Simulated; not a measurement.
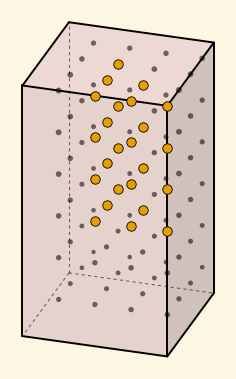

The Γ-centred 4×4×6 k-point mesh of a calculation on Te2Mo (DFT, PBE, plane waves, PAW), folded into the first Brillouin zone of the 6-atom cell that was run; each point of the zone's surface is drawn once. One point of each star is marked in colour. Space group P4_2/mnm. The structure was generated and need not be a known form of this composition.

```
CELL_PARAMETERS angstrom
6.64198 0.00000 0.00000
0.00000 6.64198 0.00000
0.00000 0.00000 3.62748
ATOMIC_POSITIONS crystal
Mo 0.00000 0.00000 0.00000
Mo 0.50000 0.50000 0.50000
Te 0.28632 0.28632 0.00000
Te 0.21368 0.78632 0.50000
Te 0.78632 0.21368 0.50000
Te 0.71368 0.71368 0.00000
```

To how many irreducible points do the crystal's point group and time reversal reduce the mesh (magnetic order left aside)?

24 of 96.

List one member of each star with its weight, in the reciprocal vectors of this cell.

```csv
k₁,k₂,k₃,weight
0,0,0,1
1/4,0,0,4
0,0,1/6,2
1/4,1/4,0,4
1/4,0,1/6,8
1/4,1/4,1/6,8
1/2,0,0,2
1/2,1/4,0,4
1/2,0,1/6,4
0,0,1/3,2
1/2,1/4,1/6,8
1/4,0,1/3,8
1/4,1/4,1/3,8
1/2,1/2,0,1
1/2,1/2,1/6,2
1/2,0,1/3,4
1/2,1/4,1/3,8
0,0,1/2,1
1/2,1/2,1/3,2
1/4,0,1/2,4
1/4,1/4,1/2,4
1/2,0,1/2,2
1/2,1/4,1/2,4
1/2,1/2,1/2,1
```

How fine is the mesh?

Spacing |bᵢ|/nᵢ = 0.236, 0.236, 0.289 1/Å (2π included).

Time and hardware: the PBE single point behind this (6 atoms in its input) took 6.4 s (wall time) on 4 threads of Arm Neoverse N1, with a peak memory of 0.58 GiB. Launch command: `dft run input.yaml --threads 4 --pin off --max-ram 4608MiB --backend cpu --events-out ev --progress --plain --runs-dir out`. The host was shared, and the program was a development build.
